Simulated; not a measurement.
Consider Ni.

Input file:

```
crystal:
  lattice:
    - [2.4458476632, 0.0, 0.0]
    - [-1.2229238316, 2.1181662101, 0.0]
    - [0.0, 0.0, 4.034346948]
  atoms:
    - { symbol: Ni, position: [0.3333333333, 0.6666666667, 0.25] }
    - { symbol: Ni, position: [0.6666666667, 0.3333333333, 0.75] }
hamiltonian:
  xc: r2scan
  pseudopotentials:
    kind: paw_fr
    paw:
      Ni: "pseudopotentials/Ni.paw"
basis:
  ecutwfc: 500
  fft_grid_basis: typed
kpoints:
  mp_grid: { grid: [15, 15, 8], shift: [0, 0, 0] }
magnetization:
  noncollinear: true
  spin_orbit: true
scf:
  occupations: { method: fermi_dirac, width: 0.1 }
output:
  write_density: true
  write_potential: true
  elf: true
  volumetric_format: npy
```

Launched as:

```sh
dft run input.yaml --threads 1 --pin off --max-ram 3584MiB --backend cpu --events-out ev --progress --plain --runs-dir out
```

Below, planes, directions and counts refer to the conventional cell (a = 2.45 Å, b = 2.45 Å, c = 4.03 Å, α = 90.00°, β = 90.00°, γ = 120.00°).

Space group P6₃/mmc; set up as Ni, hcp; a generated structure, not necessarily the stable one.

Theory: DFT, r2SCAN, plane waves (500 eV) with PAW, fully relativistic with spin-orbit coupling.

Predict the valence pseudo-density and electron localisation function between the atoms.

Answer. Ni–Ni (2.45 Å): the density is about 0.36 e/Å³ at the midpoint; the ELF is about 0.25 at the midpoint (no localised pair shows between them).

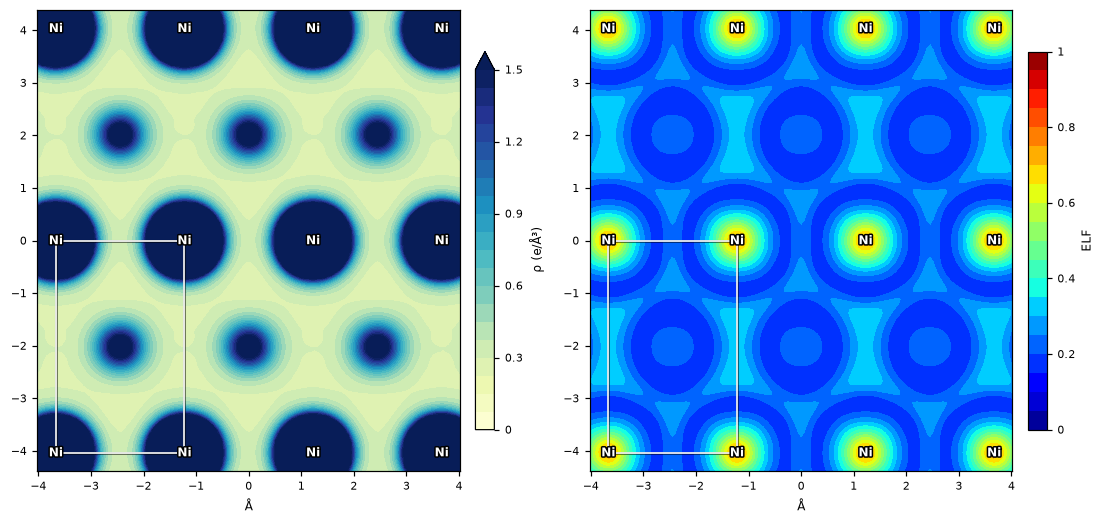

Computed valence pseudo-density and electron localisation function on the (100) plane of the conventional cell, in this order. Atoms just off the plane (Ni, 0.7 Å away) can leave unmarked features too.

Core electrons are frozen (PAW), and the valence fields are smoothed inside the atomic spheres.

Time and hardware: the run behind this (2 atoms in its input) took 65 s on one thread of Intel Xeon Platinum 8259CL (Skylake/Cascade Lake). The host was shared, and the program was a development build.
